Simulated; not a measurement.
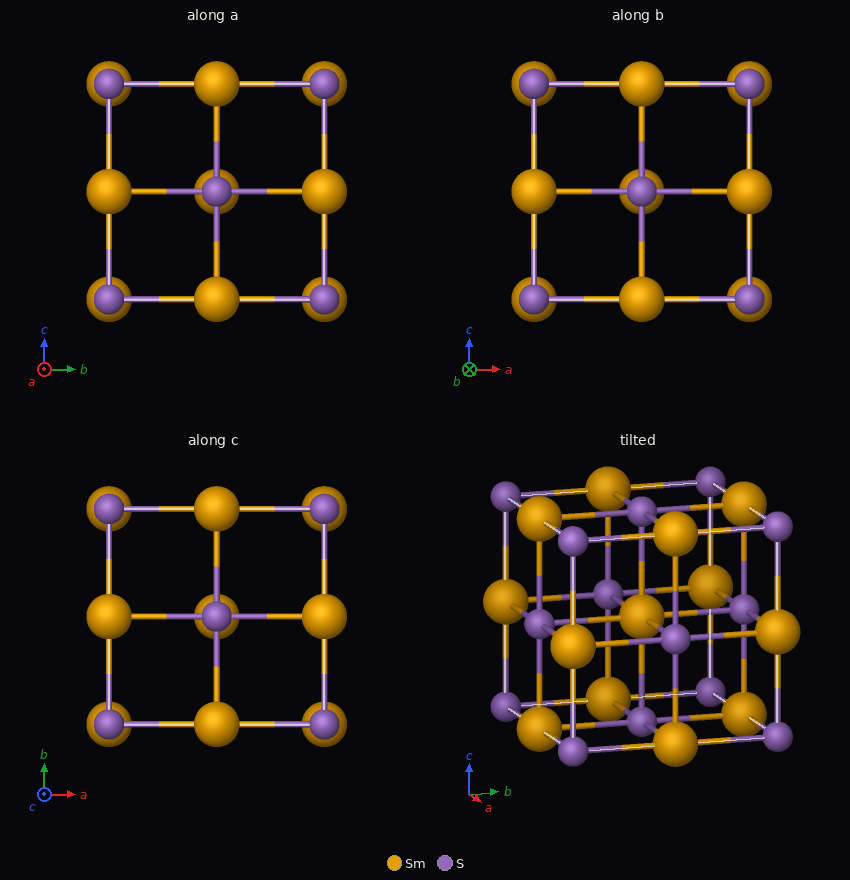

Drawn in the ball-and-stick manner and seen along the a axis, along the b axis, along the c axis and slightly off an axis. The conventional unit cell is drawn as a box.

Lattice parameters: a = 5.9042 Å, b = 5.9042 Å, c = 5.9042 Å, α = 90.000°, β = 90.000°, γ = 90.000°.

### Set out the cell and atoms as a CIF with its space group and independent sites.

```cif
data_structure
_symmetry_space_group_name_H-M 'F m -3 m'
_symmetry_Int_Tables_number 225
_cell_length_a 5.9042
_cell_length_b 5.9042
_cell_length_c 5.9042
_cell_angle_alpha 90.000
_cell_angle_beta 90.000
_cell_angle_gamma 90.000
_cell_volume 205.82
loop_
_atom_site_label
_atom_site_type_symbol
_atom_site_symmetry_multiplicity
_atom_site_Wyckoff_symbol
_atom_site_fract_x
_atom_site_fract_y
_atom_site_fract_z
_atom_site_occupancy
Sm1 Sm 4 b 0.5000 0.0000 0.0000 1
S1 S 4 a 0.0000 0.0000 0.0000 1
```

The structure was taken from a structure type known for this compound. The cell was then strained or its atoms displaced on purpose. It was run through an electronic-structure code as a DFT input.

The PBE+U single point behind this (2 atoms in its input) took 1.3 s on 4 threads of AMD EPYC 9R45 (Zen 5), with a peak memory of 0.56 GiB. The command was `dft run input.yaml --threads 4 --pin off --max-ram 7168MiB --backend cpu --events-out ev --progress --plain --runs-dir out`. The host was shared, and the program was a development build.
